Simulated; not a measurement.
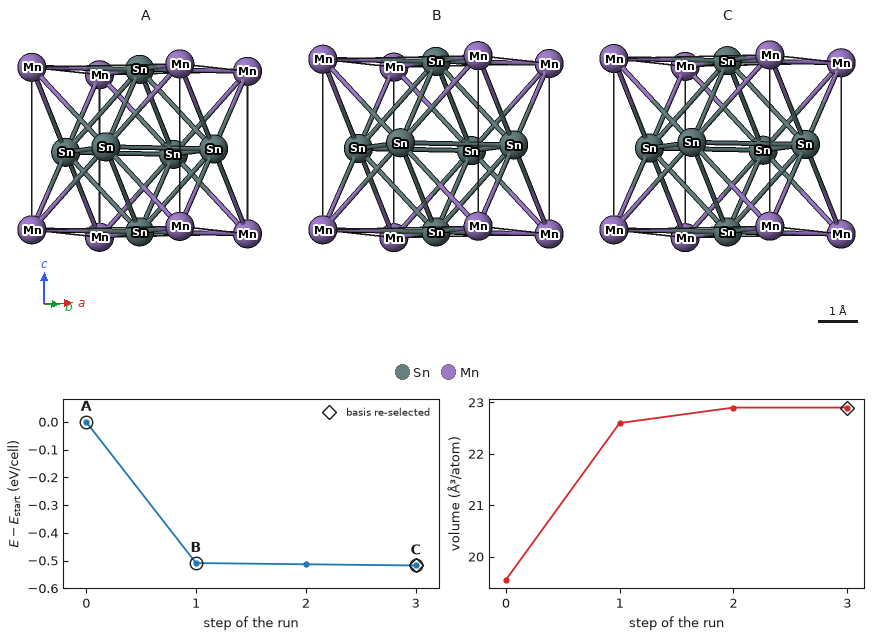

Frames of a relaxation of a crystal of MnSn$_{3}$ (built on the Cu3Au (L1 type) (coarse preliminary run), marked on the history of the run. Style: ball-and-stick. Shown: the cell of the calculation, from a free direction.

The calculation used DFT PBEsol, scalar-relativistic, plane waves, PAW. Settings: plane-wave cutoff 420 eV; k-point mesh 6 × 6 × 6; occupations gaussian; smearing width 0.1 eV; collinear spin; cell and atoms relaxed; force threshold 0.05 eV/Å; at most 80 steps.

> Describe the path.

No atom moves by more than 0.005 Å relative to the cell. The drawn cell changes as follows: a = b = c 4.276 → 4.508 Å (+5.4 %); the volume changes by +17.1 %. Some distances before and after: Sn–Sn 3.024 → 3.188 Å, Mn–Sn 3.024 → 3.188 Å. The space group stays Pm-3m (No. 221). The energy falls by 0.518 eV per cell of the calculation in 2 accepted moves (3 points after the start). All forces vanish by symmetry, so only the cell relaxes. Pressure: 13.87 GPa at the start and 0.22 GPa at the end. At 1 point the geometry stayed and the basis and grid were re-selected for the new cell (energy shift of 4.4 meV per cell of the calculation at most each time). Energy changes below include the shifts from bases selected anew. From step 0 to 1: volume +15.6 %, energy −0.509 eV per cell of the calculation. From step 1 to 3: volume +1.3 %, energy −8.8 meV per cell of the calculation.

| step | E − E(0), meV/atom | pressure, GPa | volume, Å³/atom | note |
| --- | --- | --- | --- | --- |
| 0 | 0.00 | 13.87 | 19.550 |  |
| 1 | -127.20 | 1.08 | 22.600 |  |
| 2 | -128.30 | 0.21 | 22.900 |  |
| 3 | -129.40 | 0.22 | 22.900 | same geometry, new basis |

Run time: the PBEsol cell relaxation behind this (4 atoms in its input) took 42 s of wall time on one thread of Arm Neoverse V1, with a peak memory of 0.43 GiB. Launch command: `dft run input.yaml --threads 1 --pin off --max-ram 2560MiB --backend cpu --events-out ev --progress --plain --runs-dir out`. The host was shared, and the program was a development build.
